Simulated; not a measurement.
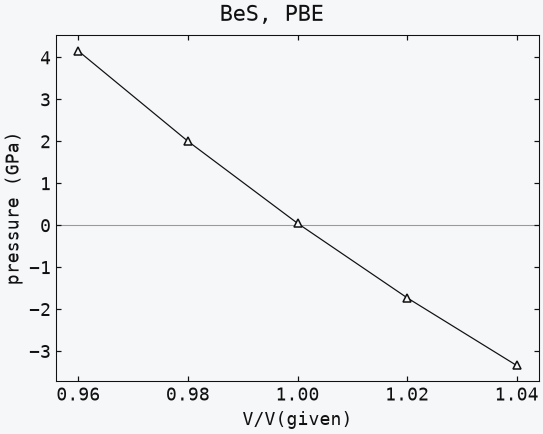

Plotted: pressure against V/V(given) for BeS, space group F-43m (No. 216) (cell built by us, not taken from a database).

Structure:
```
CELL_PARAMETERS angstrom
0.00000 2.43765 2.43765
2.43765 0.00000 2.43765
2.43765 2.43765 0.00000
ATOMIC_POSITIONS crystal
Be 0.00000 0.00000 0.00000
S 0.25000 0.25000 0.25000
```

Calculation: periodic Kohn-Sham DFT of a crystal at fixed atoms, scaled to the stated factor times the given cell; pressure positive in compression. Level: PBE.

method frozen-core PAW; relativity scalar; k mesh 12×12×12; occupations Fermi–Dirac; smearing width 0.05 eV; wave cutoff 420 eV; PAW set soft_2.

V(given) is 14.48 Å³/atom.

Question: How does the pressure vary with V/V(given)?

Answer: It falls from 4.150 GPa at V/V(given) 0.96 to −3.346 GPa at 1.04, and changes sign near 1.00.

Question: What does the calculation give for the volume at zero pressure from a fit of the pressures?

Answer: 14.5 Å³/atom.

The computed values:

```json
{"V/V(given)": "0.96", "pressure (GPa)": "4.150"}
{"V/V(given)": "0.98", "pressure (GPa)": "1.999"}
{"V/V(given)": "1.00", "pressure (GPa)": "0.044"}
{"V/V(given)": "1.02", "pressure (GPa)": "-1.732"}
{"V/V(given)": "1.04", "pressure (GPa)": "-3.346"}
```

Time and hardware: 5 timed runs behind this (inputs of 2 atoms) took 2 to 23 s of wall time each (median 2 s), on one thread of AMD EPYC 7R43 (Zen 3). Launch command: `dft run input.yaml --threads 1 --pin off --max-ram 2048MiB --backend cpu --events-out ev --progress --plain --runs-dir out`. The hosts were shared with other jobs. The program was a development build.
